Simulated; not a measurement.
```
Li F
1.0
     4.89537    0.00000    0.00000
    -2.44768    4.23951    0.00000
     0.00000    0.00000    2.92669
Li F
3 3
Direct
  0.62181 0.62181 0.00000
  0.37819 0.00000 0.33333
  0.00000 0.37819 0.66667
  0.00000 0.63369 0.16667
  0.36631 0.36631 0.50000
  0.63369 0.00000 0.83333
```

Space group P3₁21; a structure generated by program, which may or may not match a known phase; computed pressure about −3 GPa in this cell.

Computed with an electronic-structure code, DFT r2SCAN, scalar-relativistic, plane waves, PAW.

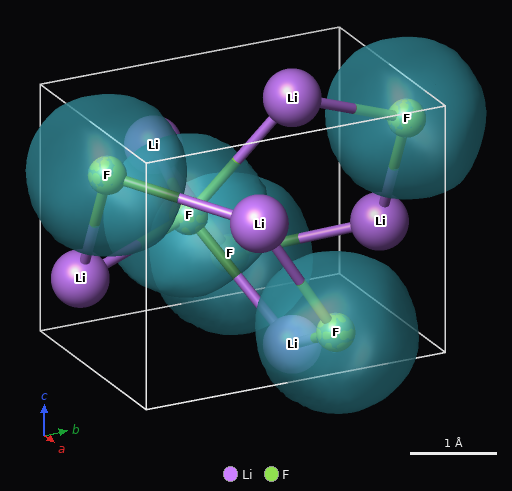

LiF. Isosurface of the ELF at 0.6 (cyan), seen slightly off an axis. Core shells and regions of very low density are left out. Sticks mark near contacts.

In a PAW calculation such maps are meaningful between the atoms, not at the nuclei.

**Where are the electrons localised?**

The surface consists of three regions wrapped around F (the valence shell of each), counted in one cell of 6 atoms. Any copies at cell faces, edges or corners count once.

Values along some short contacts:
Li–F (1.89 Å): the ELF peaks at about 0.80 in the valence shell of F, 0.6 Å from its nucleus, and falls to about 0.05 next to Li; a closed-shell, largely ionic contact.

**Metal or insulator at this level of theory?**

It is gapped, with a Kohn–Sham gap of 8.3 eV on the k-point mesh (the band edges may lie off the mesh, which would make the gap smaller).

The r2SCAN single point behind this (6 atoms in its input) took 85 s of wall time on one thread of Arm Neoverse V2, with a peak memory of 0.49 GiB. Launch command: `dft run input.yaml --threads 1 --pin off --max-ram 2560MiB --backend cpu --events-out ev --progress --plain --runs-dir out`. The host was shared, so the time is rough. The program was a development build.
